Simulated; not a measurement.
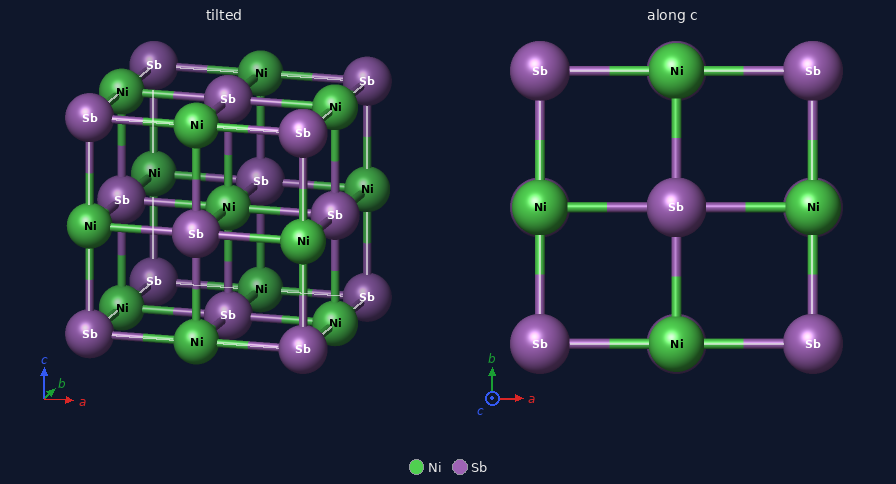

Ball-and-stick model, viewed slightly off an axis and along the c axis. The edges of the conventional unit cell are marked.

NiSb, rock salt (NaCl type), space group Fm-3m (No. 225), a = 5.267 Å, b = 5.267 Å, c = 5.267 Å, α = 90.00°, β = 90.00°, γ = 90.00°. The model was built from a structure type filled with these elements by a generator (whether the compound takes this form wasn't checked). Earlier steps of the study, as a rule a relaxation of our own, may have changed the cell and positions, so they can lie some per cent off the listed ones. An electronic-structure calculation with the program was run on it.

This one geometry was computed with an electronic-structure code (DFT, plane waves, PAW) at five levels of theory: PBEsol, PBE, PBE with spin-orbit coupling, LDA and r2SCAN.

Q: Which level gives the highest pressure at this volume, and what does that say about its equilibrium volume?

A: Highest: PBE (0.0 GPa) and PBE with spin-orbit coupling (0.0 GPa), which points to the largest equilibrium volume. Lowest, with the smallest volume: LDA (-8.3 GPa). Levels within 0.5 GPa of each other can't be told apart.

Q: How does the band gap change with the level of theory?

A: All levels give a metal.

Q: Collect the results in a table.

A:
| level | cutoff (eV) | k-mesh of the run's cell | gap (eV) | pressure (GPa) | absolute moment (μB/atom) |
| --- | --- | --- | --- | --- | --- |
| PBEsol | 420 | 12×12×12 | metal | -5.2 | 0.00 |
| PBE | 420 | 12×12×12 | metal | 0.0 | 0.00 |
| PBE with spin-orbit coupling | 420 | 12×12×12 | metal | 0.0 | 0.00 |
| LDA | 420 | 12×12×12 | metal | -8.3 | 0.00 |
| r2SCAN | 500 | 12×12×12 | metal | -2.6 | 0.00 |

Gaps are taken on the k-mesh, the band path or extra points of each run.

Time and hardware: 5 timed runs behind this (inputs of 2 atoms) took 3.6 to 70 s of wall time each (median 16 s), on 2 threads of Arm Neoverse V2. Of these: LDA single point, 3.6 s; PBEsol single point, 3.9 s; r2SCAN single point, 38 s; PBE single point with spin-orbit coupling, 70 s. Launch command: `dft run input.yaml --threads 2 --pin off --max-ram 2662MiB --backend cpu --events-out ev --progress --plain --runs-dir out`. Each time covers all that its run computed. The hosts were shared, and the program was a development build.
